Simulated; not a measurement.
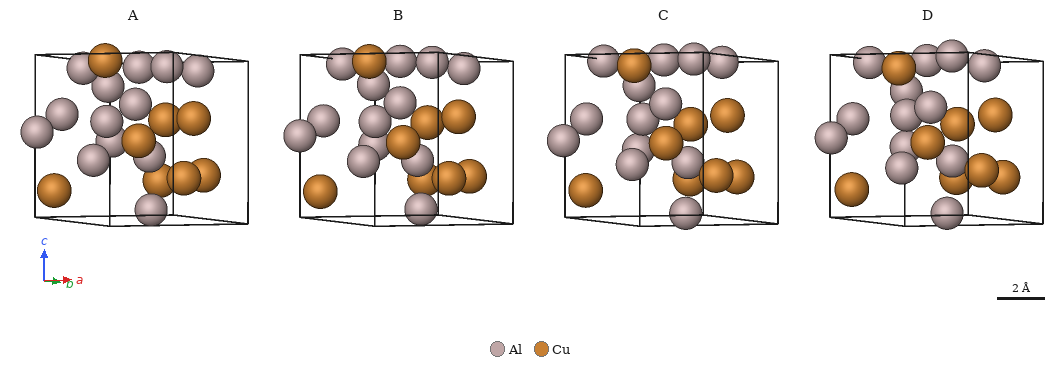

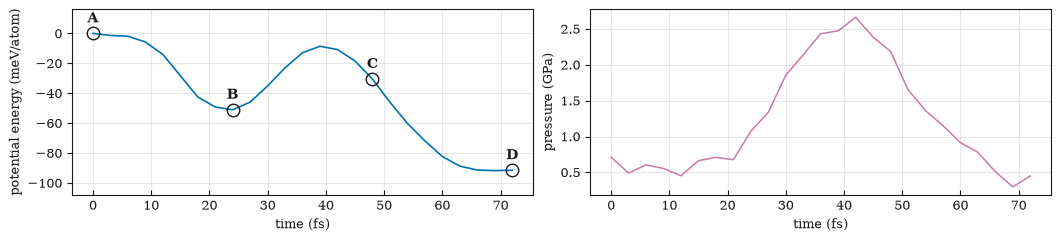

A Born-Oppenheimer molecular dynamics run of an amorphous cell of composition Al3Cu2 (20 atoms in the cell), 72 fs long. Frames (A at 0 fs, B at 24 fs, C at 48 fs, D at 72 fs) and the history of the run. A spheres-only model of the simulation cell, seen from a free direction.

All numbers below come from an electronic-structure code, DFT PBEsol, scalar-relativistic, plane waves, PAW. Settings: plane-wave cutoff 320 eV; k-point mesh 1 × 1 × 1; Fermi-Dirac smearing 0.148 eV; volume 1.16 times that of the reference cell; set temperature 1720 K; time step 3 fs.

Input file:
```yaml
crystal:
  lattice:
    - [6.892192, -0.185464, -0.060055]
    - [-0.185464, 6.973898, 0.006784]
    - [-0.060055, 0.006784, 7.002285]
  atoms:
    - { symbol: Al, position: [0.8366954102, 0.2161844555, 0.9264513389] }
    - { symbol: Al, position: [0.0172546472, 0.9951486204, 0.5234021214] }
    - { symbol: Al, position: [0.0388880876, 0.9004603469, 0.8554331316] }
    - { symbol: Al, position: [0.5153682806, 0.5758262146, 0.4010420626] }
    - { symbol: Al, position: [0.0543743321, 0.5396946842, 0.9458780507] }
    - { symbol: Al, position: [0.497849054, 0.4208466255, 0.7115637052] }
    - { symbol: Al, position: [0.0208793113, 0.3222875698, 0.6511039512] }
    - { symbol: Al, position: [0.6934685529, 0.8921906406, 0.9397331882] }
    - { symbol: Al, position: [0.2192398164, 0.3754040917, 0.3682884509] }
    - { symbol: Al, position: [0.3539305481, 0.7368610394, 0.958768237] }
    - { symbol: Al, position: [0.5730217787, 0.4940810852, 0.0650068043] }
    - { symbol: Al, position: [0.1706987887, 0.6425502679, 0.6228923679] }
    - { symbol: Cu, position: [0.7763385344, 0.8186549852, 0.2925163767] }
    - { symbol: Cu, position: [0.0890942628, 0.0927485412, 0.168401926] }
    - { symbol: Cu, position: [0.4070560139, 0.916618721, 0.2711284945] }
    - { symbol: Cu, position: [0.8024516448, 0.6368019518, 0.6315531572] }
    - { symbol: Cu, position: [0.4273352506, 0.1463709623, 0.9662938889] }
    - { symbol: Cu, position: [0.4834244923, 0.8492114953, 0.639360315] }
    - { symbol: Cu, position: [0.8684265595, 0.3865956268, 0.2493984442] }
    - { symbol: Cu, position: [0.6767708482, 0.1359451662, 0.4685109014] }
  symmetry: { detect: false }
basis:
  ecutwfc: 320
  xc_grid: 1
kpoints:
  mp_grid: { grid: [1, 1, 1], shift: [0.25, 0.25, 0.25] }
hamiltonian:
  xc: pbesol
scf:
  occupations: { method: fermi_dirac, width: 0.1482 }
  lower_state_search: "off"
  convergence: { dr2_threshold: 1.0e-05 }
output:
  forces: true
  stress: true
md:
  timestep: 3.0
  n_steps: 24
  ensemble: nvt_langevin
  friction: 0.03
  temperature: 1720.0
  initial_velocities: maxwell_boltzmann
  seed: 51773
```

Command:
```bash
dft run input.yaml --threads 2 --pin off --max-ram 5120MiB --backend cpu --events-out ev --progress --plain --runs-dir out
```

Q: What do the frames and curves show?

A: Over the second half the temperature averages 1611 K (spread ±114 K). The potential energy still changes at the end, so equilibrium isn't shown. The potential energy in the second half lies on average 54.2 meV per atom below the first frame. The mean pressure there is 1.5 GPa. In the second half of the run the atoms are, in the root-mean-square, this far from where they began (common drift taken out): Al 0.48 Å, Cu 0.26 Å. The run lasts only 72 fs, too short to tell vibration from diffusion.

Limits of the set-up: the k-point mesh may be coarse for a cell with partly filled bands; the cutoff lies below the recommended one; the periodic images lie only 6.9 Å apart, so the values are limited by the cell's size.

The run took 96 s on 2 threads of Intel(R) Xeon(R) Processor @ 2.50GHz (Skylake/Cascade Lake), with other jobs on the host, peak memory 0.47 GiB.
